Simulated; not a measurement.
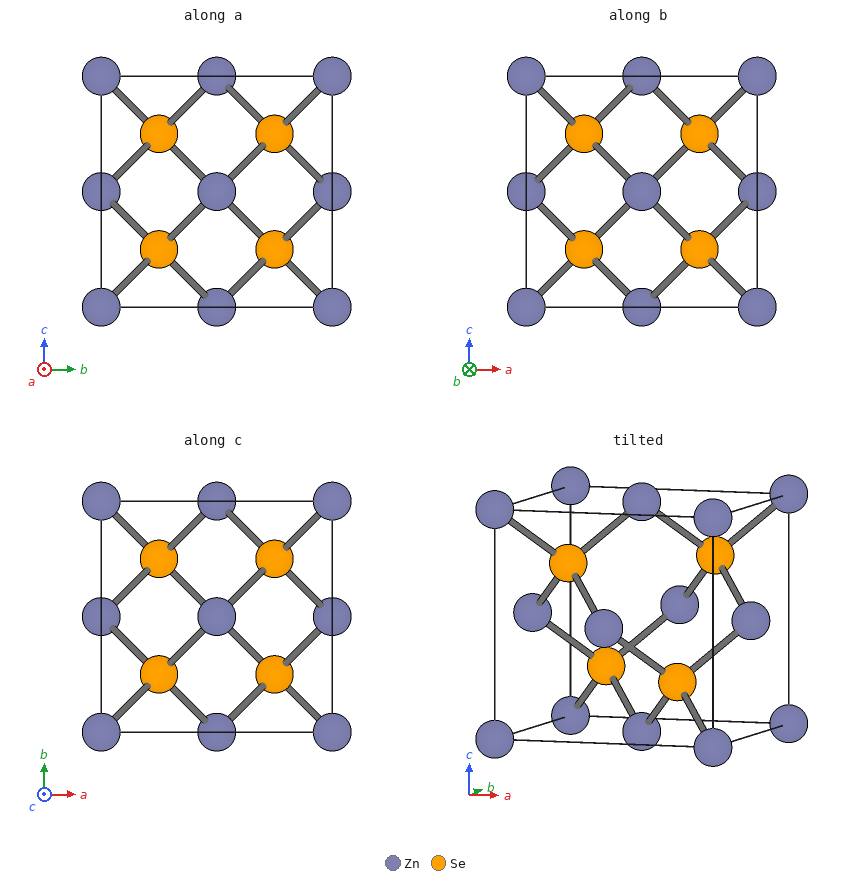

Ball-and-stick drawing of the structure, looking along the a axis, along the b axis, along the c axis and slightly off an axis. The conventional unit cell is outlined; an atom on or near a face, edge or corner is repeated at each equivalent position.

Lattice parameters: a = 5.4382 Å, b = 5.4382 Å, c = 5.4382 Å, α = 90.000°, β = 90.000°, γ = 90.000°.

Reconstruct the structure as a CIF in P1 with every atom of the cell.

Answer.
```cif
data_structure
_symmetry_space_group_name_H-M 'P 1'
_symmetry_Int_Tables_number 1
_cell_length_a 5.4382
_cell_length_b 5.4382
_cell_length_c 5.4382
_cell_angle_alpha 90.000
_cell_angle_beta 90.000
_cell_angle_gamma 90.000
_cell_volume 160.83
loop_
_atom_site_label
_atom_site_type_symbol
_atom_site_fract_x
_atom_site_fract_y
_atom_site_fract_z
_atom_site_occupancy
Zn1 Zn 0.0000 0.0000 0.0000 1
Se1 Se 0.2500 0.2500 0.7500 1
Zn2 Zn 0.0000 0.5000 0.5000 1
Se2 Se 0.2500 0.7500 0.2500 1
Zn3 Zn 0.5000 0.0000 0.5000 1
Se3 Se 0.7500 0.2500 0.2500 1
Zn4 Zn 0.5000 0.5000 0.0000 1
Se4 Se 0.7500 0.7500 0.7500 1
```

The structure was taken from a structure type filled with these elements by a generator (whether the compound takes this form wasn't checked). The cell was then strained or its atoms displaced on purpose. It went into a calculation with the program.

At this level of theory the cell isn't at rest (compressed, at 12 GPa), so its distances can differ from those at equilibrium, the more so the softer the solid.

Time and hardware: the HSE06 single point behind this (2 atoms in its input) took 46 s (wall time) on one NVIDIA H100 GPU, with 2 threads of AMD EPYC 7R13 (Zen 3). The host was shared, so the time is rough. The program was a development build.
